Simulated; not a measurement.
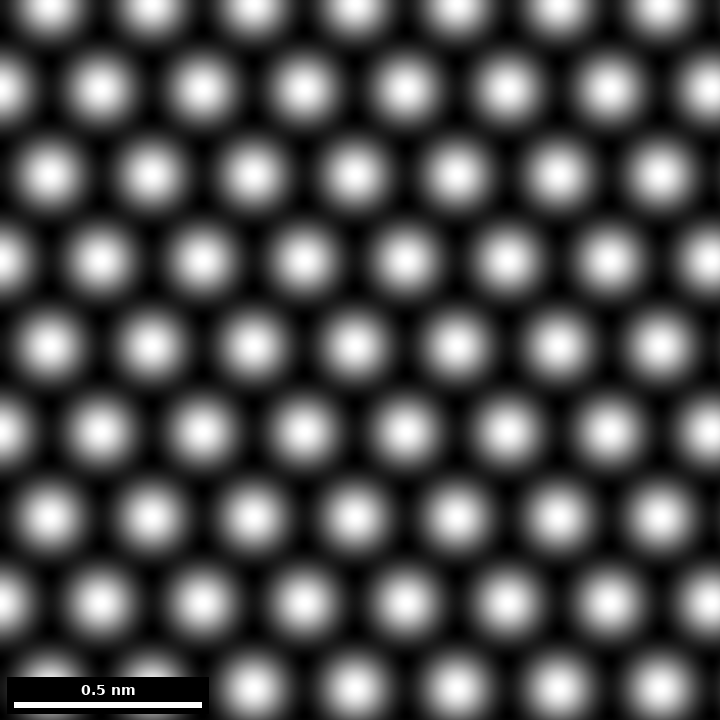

Integrated-DPC-like image of W (Fddd, No. 70) along [100]. Simulated as the projected potential of neutral atoms (B = 0.8 Å²) blurred by a 1.16 Å probe, the thin-sample limit of integrated differential phase contrast. The display is stretched by a gamma of 0.8; percentages refer to the linear signal. Structure used: the geometry relaxed with the program, DFT, RPBE, plane waves (420 eV) with PAW, scalar-relativistic; the starting structure was generated, so it need not be a known form of this composition.

Q: Interpret the image.

A: The projected structure repeats with a cell of 2.65 × 2.65 Å, 119°. All columns are alike (W). The shortest distance between visible columns is 2.65 Å in projection. Along the beam the structure repeats every 2.71 Å (by the cell; the image doesn't show it).

The RPBE relaxation behind this (2 atoms in its input) took 1.7 min of wall time on 2 threads of Intel Xeon Platinum 8259CL (Skylake/Cascade Lake). The host was shared, so the time is rough. The program was a development build.
